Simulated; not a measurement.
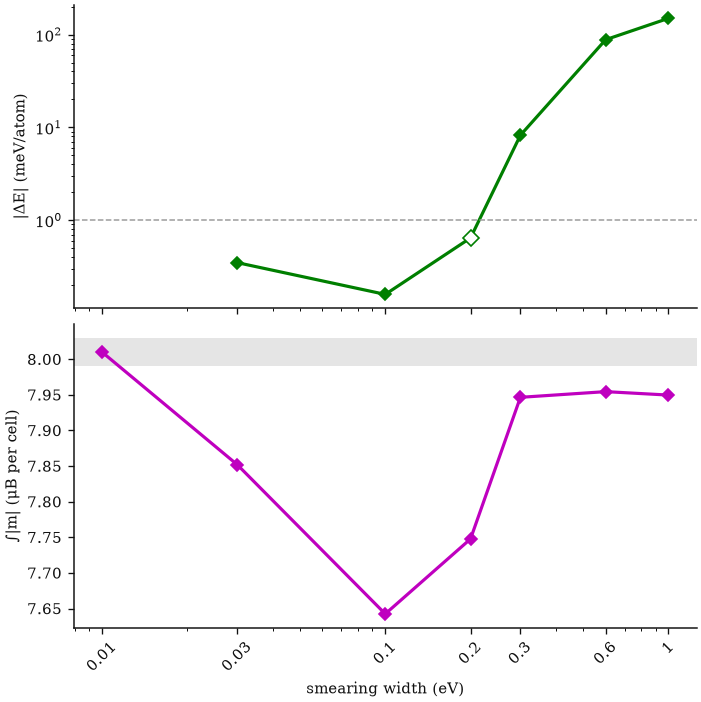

Convergence test: the smearing width is varied and all else is held.
- system: Eu (Im-3m, 1 atom in the cell)
- method: DFT, r2SCAN, plane waves (500 eV) with PAW, scalar-relativistic; 10×10×10 k-mesh, collinear spins, Methfessel–Paxton smearing
ΔE is the free energy less its value at the smallest setting, 0.01 eV.
Dashed lines or grey bands mark the tolerance: 1 meV/atom and 0.02 μB per cell.
On logarithmic panels, open markers lie below the reference value and filled ones above.

Q: What is enough for the free energy to 1 meV/atom?

A: The free energy is within 1 meV/atom of the smallest setting's value from 0.2 eV down. It is off by 150 meV/atom at 1 eV, 88 meV/atom at 0.6 eV and 8.2 meV/atom at 0.3 eV.

Q: How does the absolute moment ∫|m| behave (tolerance 0.02 μB per cell)?

A: The absolute moment ∫|m| at the last setting but one, 0.03 eV, is still more than 0.02 μB per cell from the smallest setting's value, so the scan doesn't show it converged. It is 7.95 μB per cell at 1 eV, 7.75 μB per cell at 0.2 eV, 7.64 μB per cell at 0.1 eV, 7.85 μB per cell at 0.03 eV and 8.01 μB per cell at 0.01 eV.

Time and hardware: 7 timed runs behind this took 9 to 14 s of wall time each (median 10 s), on 2 threads of Arm Neoverse V2. Launch command: `dft run input.yaml --threads 2 --pin off --max-ram 5120MiB --backend cpu --events-out ev --progress --plain --runs-dir out`. The hosts were shared, and the program was a development build.
